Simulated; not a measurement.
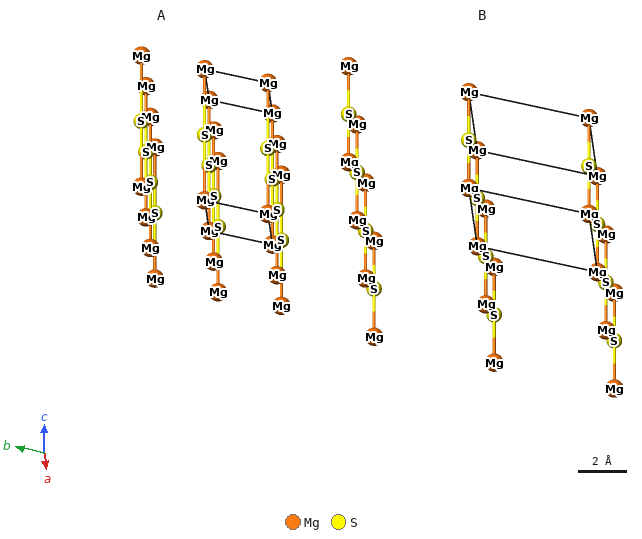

Two geometries of a crystal of MgS (a generated structure, set up in P6/mmm) (coarse preliminary run), drawn at one scale. One is the start of a relaxation, the other its converged end. The picture is a ball-and-stick view of the cell of the calculation, repeated 3 × 2 × 1 with one cell outlined, seen from a free direction.

All numbers below come from DFT PBE, scalar-relativistic, plane waves, PAW. Settings: plane-wave cutoff 420 eV; k-point mesh 6 × 6 × 4; occupations gaussian; smearing width 0.1 eV; no spin polarisation; cell and atoms relaxed; force threshold 0.04 eV/Å; at most 70 steps.

Question: Which geometry has the lower energy?

Answer: Structure B is the relaxed one. Over 23 accepted moves (27 points after the start) the energy falls by 807 meV per atom. All forces vanish by symmetry, so only the cell relaxes. The pressure goes from −3.38 to 0.11 GPa. The line search rejected the trial step at point 11 of the run, counted from 0. At 3 points the geometry stayed and the basis and grid were re-selected for the new cell (energy shift of 73.8 meV per atom at most each time). The atoms keep their places relative to the cell (all moves are under 0.005 Å). Cell: a = b 2.953 → 5.609 Å (+89.9 %), c 6.085 → 4.450 Å (−26.9 %). Volume +163.7 %. Some distances before and after: Mg–S 3.043 → 2.225 Å. The space group stays P6/mmm (No. 191). Cost: 21 s on 1 thread of Intel(R) Xeon(R) 6975P-C (Granite Rapids) (shared host), peak memory 0.4 GiB.
